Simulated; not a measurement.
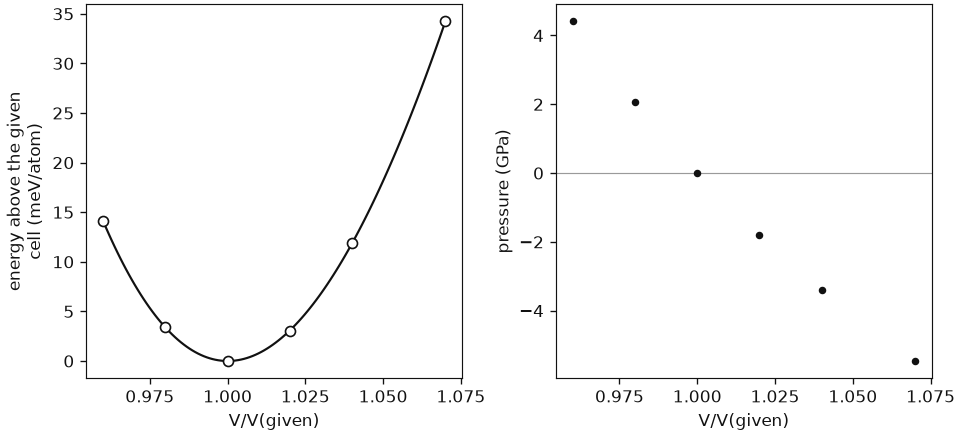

The plot gives the computed energy above the given cell and pressure against V/V(given) for TePt, space group F-43m (No. 216) (cell built by us, not taken from a database).

Cell as given: a = 4.225 Å, b = 4.225 Å, c = 4.225 Å, α = 60.00°, β = 60.00°, γ = 60.00°; 2 atoms.

Computed with an electronic-structure code: plane-wave density functional theory, PAW datasets, Gaussian smearing 0.05 eV: equation of state, the given cell scaled in volume with shape and atoms relaxed at each volume (as far as symmetry leaves them free); third-order Birch-Murnaghan fit. Level: r2SCAN, collinear spin. The state reached is without moments.

- PAW set: soft_2
- wave cutoff: 500 eV
- k mesh: 10×10×10

V(given) is 26.67 Å³/atom.

Tabulate the plotted points.

| V/V(given) | energy above the given cell (meV/atom) | pressure (GPa) |
| --- | --- | --- |
| 0.96 | 14.11 | 4.408 |
| 0.98 | 3.39 | 2.074 |
| 1.00 | 0.00 | 0.012 |
| 1.02 | 3.07 | −1.809 |
| 1.04 | 11.85 | −3.412 |
| 1.07 | 34.23 | −5.464 |

Caveats: not tested for a lower state; in some of the runs the starting moments died away.

Run times: 6 of the runs behind this (inputs of 2 atoms) took 21 to 64 s of wall time each (median 25 s), on 2 threads of Arm Neoverse V1. Launch command: `dft run input.yaml --threads 2 --pin off --max-ram 2662MiB --backend cpu --events-out ev --progress --plain --runs-dir out`. The hosts were shared with other jobs. The program was a development build.
